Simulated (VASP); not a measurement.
## Geometry relaxation, with input and output: Al (part 2 of 2)

The same run, continued: Al (P6₃/mmc, 2 atoms in the cell); Kohn-Sham DFT of a periodic cell, PBE, VASP PAW PBE potentials, recommended, no spin polarisation (VASP 6.6.1); cutoff 600 eV, 18×18×10 k-mesh, Gaussian smearing of 0.1 eV. 

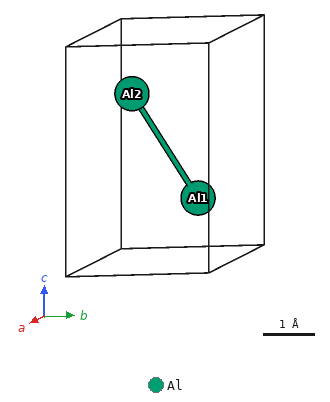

**Figure 1.** The geometry at step 2 of the log (ball-and-stick view of the cell of the calculation, seen slightly off an axis; atoms are numbered from 1 in the order of the input).

### Parts of OUTCAR, continued
```
 -----------------------------------------------------------------------------------
     -0.00000      1.65316      1.16896        -0.000000      0.000000      0.000000
      1.43167      0.82658      3.50689         0.000000     -0.000000      0.000000
 -----------------------------------------------------------------------------------
    total drift:                                0.000000     -0.000000      0.000000

  FREE ENERGIE OF THE ION-ELECTRON SYSTEM (eV)
  ---------------------------------------------------
  free  energy   TOTEN  =        -7.4251400448 eV

  energy  without entropy=       -7.4194663292  energy(sigma->0) =       -7.42230319

--------------------------------------- Ionic step        2  -------------------------------------------

 number of electron       6.0000000 magnetization

------------------------ aborting loop because EDIFF is reached ----------------------------------------

  FORCE on cell =-STRESS in cart. coord.  units (eV):
  Direction    XX          YY          ZZ          XY          YZ          ZX
  --------------------------------------------------------------------------------------
  -------------------------------------------------------------------------------------
  Total        0.0030163      0.0030163     -0.0200721      0.0000000     -0.0000000      0.0000000
  in kB        0.1452078      0.1452078     -0.9663062      0.0000000     -0.0000000      0.0000000
  external PRESSURE =      -0.2252968 kB  Pullay stress =       0.0000000 kB

 VOLUME and BASIS-vectors are now :
 -----------------------------------------------------------------------------
  energy-cutoff  :      600.00
  volume of cell :       33.28
      direct lattice vectors                 reciprocal lattice vectors
     2.866324904  0.000000000  0.000000000     0.348878803  0.201425271  0.000000000
    -1.433162452  2.482310182  0.000000000     0.000000000  0.402850541  0.000000000
     0.000000000  0.000000000  4.677426909     0.000000000 -0.000000000  0.213792758

 POSITION                                       TOTAL-FORCE (eV/Angst)
 -----------------------------------------------------------------------------------
     -0.00000      1.65487      1.16936        -0.000000      0.000000      0.000000
      1.43316      0.82744      3.50807         0.000000     -0.000000      0.000000
 -----------------------------------------------------------------------------------
    total drift:                                0.000000     -0.000000      0.000000

  FREE ENERGIE OF THE ION-ELECTRON SYSTEM (eV)
  ---------------------------------------------------
  free  energy   TOTEN  =        -7.4251817216 eV

  energy  without entropy=       -7.4195300098  energy(sigma->0) =       -7.42235587

--------------------------------------- Ionic step        3  -------------------------------------------

 number of electron       6.0000000 magnetization

------------------------ aborting loop because EDIFF is reached ----------------------------------------

  FORCE on cell =-STRESS in cart. coord.  units (eV):
  Direction    XX          YY          ZZ          XY          YZ          ZX
  --------------------------------------------------------------------------------------
  -------------------------------------------------------------------------------------
  Total        0.0031997      0.0031997     -0.0200887      0.0000000     -0.0000000      0.0000000
  in kB        0.1540420      0.1540420     -0.9671218      0.0000000     -0.0000000      0.0000000
  external PRESSURE =      -0.2196793 kB  Pullay stress =       0.0000000 kB

 VOLUME and BASIS-vectors are now :
 -----------------------------------------------------------------------------
  energy-cutoff  :      600.00
  volume of cell :       33.28
      direct lattice vectors                 reciprocal lattice vectors
     2.866301510  0.000000000  0.000000000     0.348881650  0.201426914  0.000000000
    -1.433150755  2.482289923  0.000000000     0.000000000  0.402853829  0.000000000
     0.000000000  0.000000000  4.677414509     0.000000000 -0.000000000  0.213793325

 POSITION                                       TOTAL-FORCE (eV/Angst)
 -----------------------------------------------------------------------------------
     -0.00000      1.65486      1.16935         0.000000     -0.000000      0.000000
      1.43315      0.82743      3.50806        -0.000000      0.000000      0.000000
 -----------------------------------------------------------------------------------
    total drift:                                0.000000     -0.000000      0.000000

  FREE ENERGIE OF THE ION-ELECTRON SYSTEM (eV)
  ---------------------------------------------------
  free  energy   TOTEN  =        -7.4251817245 eV

  energy  without entropy=       -7.4195298424  energy(sigma->0) =       -7.42235578

--------------------------------------- Ionic step        4  -------------------------------------------

 number of electron       6.0000000 magnetization

------------------------ aborting loop because EDIFF is reached ----------------------------------------

  FORCE on cell =-STRESS in cart. coord.  units (eV):
  Direction    XX          YY          ZZ          XY          YZ          ZX
  --------------------------------------------------------------------------------------
  -------------------------------------------------------------------------------------
  Total        0.0037089      0.0037089     -0.0184551      0.0000000     -0.0000000      0.0000000
  in kB        0.1785688      0.1785688     -0.8885365      0.0000000     -0.0000000      0.0000000
  external PRESSURE =      -0.1771330 kB  Pullay stress =       0.0000000 kB

 VOLUME and BASIS-vectors are now :
 -----------------------------------------------------------------------------
  energy-cutoff  :      600.00
  volume of cell :       33.28
      direct lattice vectors                 reciprocal lattice vectors
     2.866849095  0.000000000  0.000000000     0.348815011  0.201388441  0.000000000
    -1.433424548  2.482764145  0.000000000     0.000000000  0.402776882  0.000000000
     0.000000000 -0.000000000  4.675324620     0.000000000 -0.000000000  0.213888891

 POSITION                                       TOTAL-FORCE (eV/Angst)
 -----------------------------------------------------------------------------------
     -0.00000      1.65518      1.16883         0.000000     -0.000000      0.000000
      1.43342      0.82759      3.50649        -0.000000      0.000000      0.000000
 -----------------------------------------------------------------------------------
    total drift:                                0.000000     -0.000000      0.000000

  FREE ENERGIE OF THE ION-ELECTRON SYSTEM (eV)
  ---------------------------------------------------
  free  energy   TOTEN  =        -7.4251914072 eV

  energy  without entropy=       -7.4195696325  energy(sigma->0) =       -7.42238052

--------------------------------------- Ionic step        5  -------------------------------------------

 number of electron       6.0000000 magnetization

 Free energy of the ion-electron system (eV)
  ---------------------------------------------------
  ext. energy  EPLUGINS =         0.00000000
  ---------------------------------------------------
  free energy    TOTEN  =        -7.42520549 eV

  energy without entropy =       -7.41969911  energy(sigma->0) =       -7.42245230

 E-fermi :   7.9219     XC(G=0): -10.1687     alpha+bet :-14.7551

 val. band max:        7.9171639590   @ k =   0.3889   0.1667   0.2000
 cond. band min:       7.9261225105   @ k =   0.2778   0.1111   0.3000
 fundamental gap:      0.0089585515
 Fermi energy:         7.9219482562

 k-point     1 :       0.0000    0.0000    0.0000
  band No.  band energies     occupation
      1      -3.1656      2.00000
      2       3.3747      2.00000
      3       3.5820      2.00000
      4      18.3603      0.00000
      5      18.3603      0.00000
      6      18.8097      0.00000
      7      18.8097      0.00000

 k-point     2 :       0.0556   -0.0000    0.0000
  band No.  band energies     occupation
      1      -3.0916      2.00000
      2       3.4434      2.00000
      3       3.6544      2.00000
      4      16.8486      0.00000
      5      17.4775      0.00000
      6      18.6766      0.00000
      7      19.8206      0.00000

 k-point     3 :       0.1111   -0.0000    0.0000
  band No.  band energies     occupation
      1      -2.8698      2.00000
      2       3.6494      2.00000
      3       3.8708      2.00000
      4      14.8067      0.00000
      5      16.5317      0.00000
      6      17.9174      0.00000
      7      20.4789      0.00000

 k-point     4 :       0.1667    0.0000    0.0000
  band No.  band energies     occupation
      1      -2.5009      2.00000
      2       3.9929      2.00000
      3       4.2287      2.00000
      4      12.7766      0.00000
      5      15.7077      0.00000
      6      17.0296      0.00000
      7      18.7414      0.00000

 k-point     5 :       0.2222   -0.0000    0.0000
  band No.  band energies     occupation
      1      -1.9862      2.00000
      2       4.4735      2.00000
      3       4.7221      2.00000
      4      10.8348      0.00000
      5      15.0106      0.00000
      6      16.0295      0.00000
      7      16.8455      0.00000

 [... the levels of 18 k-points are left out ...]

 k-point    24 :       0.3889    0.1111    0.0000
  band No.  band energies     occupation
      1       1.7039      2.00000
      2       4.2419      2.00000
      3       7.9288      0.92287
      4       8.3524      0.00000
      5      10.1934      0.00000
      6      10.5673      0.00000
      7      11.5831      0.00000

 [... further k-points ...]

------------------------ aborting loop because EDIFF is reached ----------------------------------------

  FORCE on cell =-STRESS in cart. coord.  units (eV):
  Direction    XX          YY          ZZ          XY          YZ          ZX
  --------------------------------------------------------------------------------------
  -------------------------------------------------------------------------------------
  Total       -0.0004253     -0.0004253     -0.0019829      0.0000000      0.0000000     -0.0000000
  in kB       -0.0204825     -0.0204825     -0.0954860      0.0000000      0.0000000     -0.0000000
  external PRESSURE =      -0.0454837 kB  Pullay stress =       0.0000000 kB

 VOLUME and BASIS-vectors are now :
 -----------------------------------------------------------------------------
  energy-cutoff  :      600.00
  volume of cell :       33.27
      direct lattice vectors                 reciprocal lattice vectors
     2.868491850  0.000000000  0.000000000     0.348615249  0.201273108  0.000000000
    -1.434245925  2.484186813  0.000000000     0.000000000  0.402546215  0.000000000
     0.000000000 -0.000000000  4.669054952     0.000000000 -0.000000000  0.214176104

 POSITION                                       TOTAL-FORCE (eV/Angst)
 -----------------------------------------------------------------------------------
     -0.00000      1.65612      1.16726        -0.000000     -0.000000      0.000000
      1.43425      0.82806      3.50179         0.000000      0.000000      0.000000
 -----------------------------------------------------------------------------------
    total drift:                                0.000000     -0.000000      0.000000

  FREE ENERGIE OF THE ION-ELECTRON SYSTEM (eV)
  ---------------------------------------------------
  free  energy   TOTEN  =        -7.4252054856 eV

  energy  without entropy=       -7.4196991119  energy(sigma->0) =       -7.42245230

 reached required accuracy - stopping structural energy minimisation
```

### CONTCAR
```
Al
   1.00000000000000
     2.8684918502031924    0.0000000000000000    0.0000000000000000
    -1.4342459251015962    2.4841868128076987    0.0000000000000000
     0.0000000000000000   -0.0000000000000000    4.6690549519527806
  Al
     2
Direct
     0.3333333332999970    0.6666666667000030    0.2500000000000000
     0.6666666667000030    0.3333333332999970    0.7500000000000000

  0.00000000E+00  0.00000000E+00  0.00000000E+00
  0.00000000E+00  0.00000000E+00  0.00000000E+00
```

### Trajectory as extended XYZ (Å, eV, eV/Å), 5 frames, from step=0 to step=4
```
2
Lattice="2.8633 0.0000 0.0000 -1.4317 2.4797 0.0000 0.0000 0.0000 4.6758" Properties=species:S:1:pos:R:3:forces:R:3 step=0 energy=-7.42514
Al    0.0000    1.6532    1.1690    0.0000   0.0000   0.0000
Al    1.4317    0.8266    3.5069    0.0000   0.0000   0.0000
2
Lattice="2.8663 0.0000 0.0000 -1.4332 2.4823 0.0000 0.0000 0.0000 4.6774" Properties=species:S:1:pos:R:3:forces:R:3 step=1 energy=-7.42518
Al    0.0000    1.6549    1.1694    0.0000   0.0000   0.0000
Al    1.4332    0.8274    3.5081    0.0000   0.0000   0.0000
2
Lattice="2.8663 0.0000 0.0000 -1.4332 2.4823 0.0000 0.0000 0.0000 4.6774" Properties=species:S:1:pos:R:3:forces:R:3 step=2 energy=-7.42518
Al    0.0000    1.6549    1.1694    0.0000   0.0000   0.0000
Al    1.4332    0.8274    3.5081    0.0000   0.0000   0.0000
2
Lattice="2.8668 0.0000 0.0000 -1.4334 2.4828 0.0000 0.0000 -0.0000 4.6753" Properties=species:S:1:pos:R:3:forces:R:3 step=3 energy=-7.42519
Al    0.0000    1.6552    1.1688    0.0000   0.0000   0.0000
Al    1.4334    0.8276    3.5065    0.0000   0.0000   0.0000
2
Lattice="2.8685 0.0000 0.0000 -1.4342 2.4842 0.0000 0.0000 -0.0000 4.6691" Properties=species:S:1:pos:R:3:forces:R:3 step=4 energy=-7.42521
Al    0.0000    1.6561    1.1673    0.0000   0.0000   0.0000
Al    1.4342    0.8281    3.5018    0.0000   0.0000   0.0000
```

This output came from the following input.

### INCAR
```
SYSTEM = Al
ALGO = Fast
EDIFF = 1E-6
EDIFFG = -0.002
ENCUT = 600
GGA = PE
IBRION = 2
ISIF = 3
ISMEAR = 0
LASPH = .True.
LCHARG = .False.
LREAL = .False.
LWAVE = .False.
NELM = 100
NSW = 100
PREC = Accurate
SIGMA = 0.1
```

### KPOINTS
```
k-points
0
Gamma
  18 18 10
  0 0 0
```

### POSCAR
```
Al
1.0
    2.8633495052      0.0000000000      0.0000000000
   -1.4316747526      2.4797334114      0.0000000000
    0.0000000000      0.0000000000      4.6758497419
Al
2
Direct
    0.3333333333      0.6666666667      0.2500000000
    0.6666666667      0.3333333333      0.7500000000
```

Run as:
```bash
cat potpaw_PBE.64/Al/POTCAR > POTCAR
mpirun -np 1 vasp_std > vasp.out
```

### Key numbers

```tsv
quantity	value
outcome	converged
space group (tolerance 0.01 Å)	P6₃/mmc (194)
electrons treated	6
free energy	−7.4252 eV
Fermi energy	7.922 eV
gap on the k-point mesh	none (metallic)
pressure	0.00 GPa
final volume	33.27 Å³
largest force (length of the vector) at the end	under 0.001 eV/Å
final cell	a = 2.868 Å, b = 2.868 Å, c = 4.669 Å, α = 90.00°, β = 90.00°, γ = 120.00°
hardware	1 thread of Intel Xeon (Sapphire Rapids), 64 GiB of memory available, shared host
wall time	38 s
peak memory	0.19 GiB
```
